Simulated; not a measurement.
System: wurtzite InP, space group P6_3mc (No. 186), 4 atoms in the cell, relaxed with r2SCAN; a = 4.170 Å, c = 6.845 Å (hexagonal axes). Starting point: PBE, built-in PAW set, no spin polarisation, no spin-orbit coupling, 6×6×2 k mesh, 420 eV cutoff, fixed occupations. Many-body step: G0W0 with empty bands 307, screening cutoff 120 eV and frequency treatment contour deformation.

In PBE the smallest gap over these k points is 0.65 eV, with direct gaps of 0.65 eV at Γ, 2.31 eV at A and 2.84 eV at M.

What does G0W0 give?

Answer. Over the k points that were corrected, the smallest gap goes from 0.65 eV in PBE (direct at Γ) to 1.13 eV in G0W0 (direct at Γ), a change of +0.48 eV (+74 %). Counted from the valence top, the lowest empty level moves by +0.48 eV at Γ, +0.49 eV at A and +0.38 eV at M; over the 11 points that were corrected the shifts run from +0.27 to +0.51 eV: a spread of 0.24 eV on a mean of 0.44 eV, so one scissor shift doesn't describe this level. Only two empty levels a point were corrected, so a higher one could drop under them. The top filled level also moves against the valence top, by −0.12 eV at K. The quasiparticle weight (renormalisation factor) lies between 0.70 and 0.76 for the top filled and first empty levels.

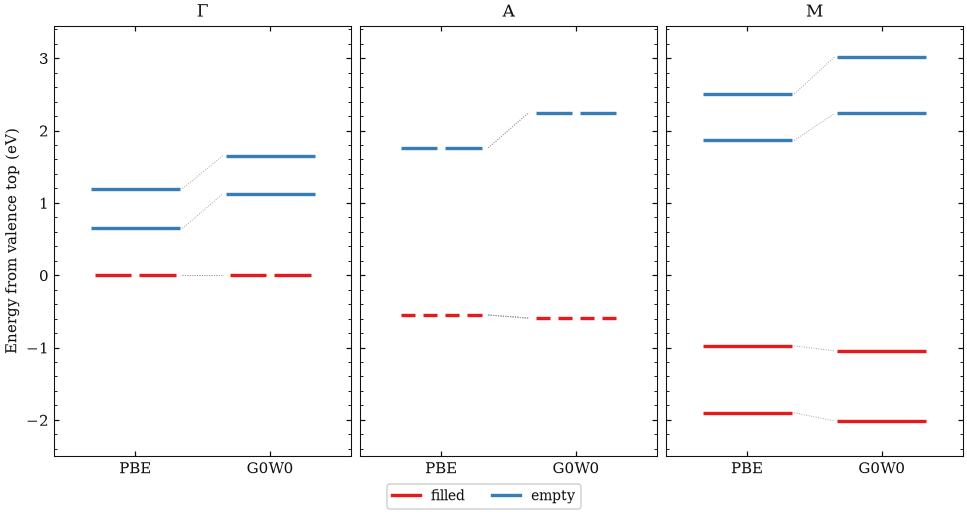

Levels at Γ, A and M in PBE and in G0W0, each set counted from its own valence top. Degenerate partners of corrected states are drawn at the same energy.

| k point | PBE direct gap (eV) | G0W0 direct gap (eV) |
| --- | --- | --- |
| Γ | 0.65 | 1.13 |
| A | 2.31 | 2.84 |
| M | 2.84 | 3.28 |

The k mesh is coarse (spacing up to 0.46 Å⁻¹), so the values aren't converged. The filled d shell of In makes such GW gaps lie low. The GW screening of so narrow a gap isn't settled on this k mesh. Spin-orbit coupling is left out, which matters for In. The usual form of InP is zincblende. Bands, cutoffs and mesh are finite, so these values aren't at the basis limit.

Timing: the run behind this (4 atoms in its input) took 5.1 min of wall time on 2 threads of Arm Neoverse V1, with a peak memory of 0.98 GiB. Command: `dft run input.yaml --threads 2 --pin off --max-ram 2211MiB --backend cpu --events-out ev --progress --plain --runs-dir out`. The host was shared, and the program was a development build.
